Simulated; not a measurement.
System: Ga, space group P6/mmm (No. 191).

Structure:
```
Ga
1.0
     4.74812    0.00000    0.00000
    -2.37406    4.11199    0.00000
     0.00000    0.00000    3.04840
Ga
3
Direct
  0.00000 0.00000 0.00000
  0.33333 0.66667 0.50000
  0.66667 0.33333 0.50000
```

Computed with an electronic-structure code: plane-wave DFT, scalar-relativistic PAW made under PBE with cores redone for the functional, no dispersion; the given relaxed cell is scaled uniformly, energy at zero smearing counts from the unscaled cell, pressure at the given Fermi-Dirac smearing is positive in compression. Level: revPBE, no spin polarisation.

| setting | value |
| --- | --- |
| wave cutoff | 420 eV |
| smearing width | 0.1 eV |
| k mesh | 9×9×12 |

V(given) is 19.84 Å³/atom.

What does the calculation give for the energy change per atom and pressure against V/V(given)? The V/V(given) takes the values 0.88, 0.92, 0.96, 1.00, 1.04, 1.08, 1.12.

A third-order Birch–Murnaghan fit gives V0 = 19.90 Å³/atom, B0 = 42 GPa and B′ = 5.0. The energy change per atom is 50.92 meV at V/V(given) 0.88 and 28.44 meV at 1.12; the lowest computed point is at V/V(given) 1.00 (0.00 meV), in a single well. The pressure falls from 7.68 GPa at V/V(given) 0.88 to −3.49 GPa at 1.12, and changes sign near 1.00.

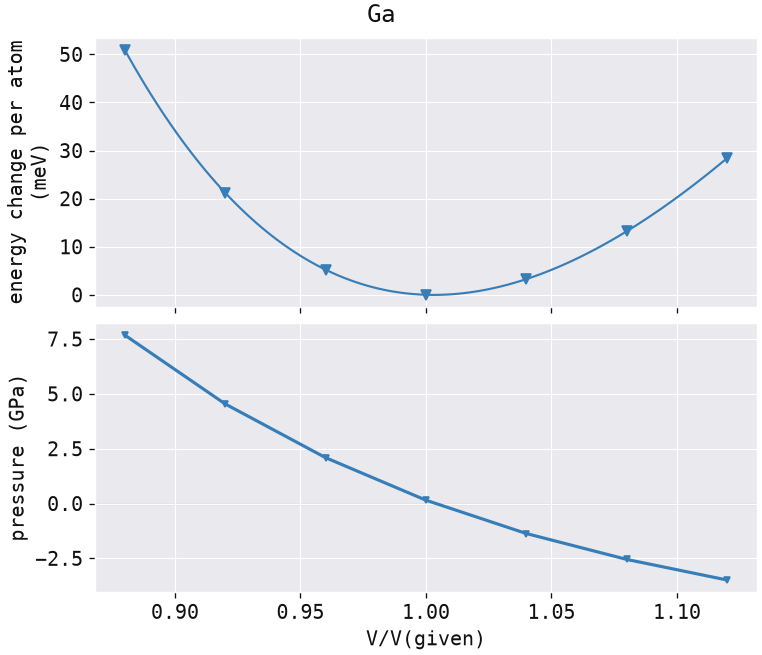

Time and hardware: 7 timed runs behind this (revPBE equation of state; inputs of 3 atoms) needed 3 to 4.2 s of wall time each (median 3.2 s), on 2 threads (processor not recorded). The program was a development build.
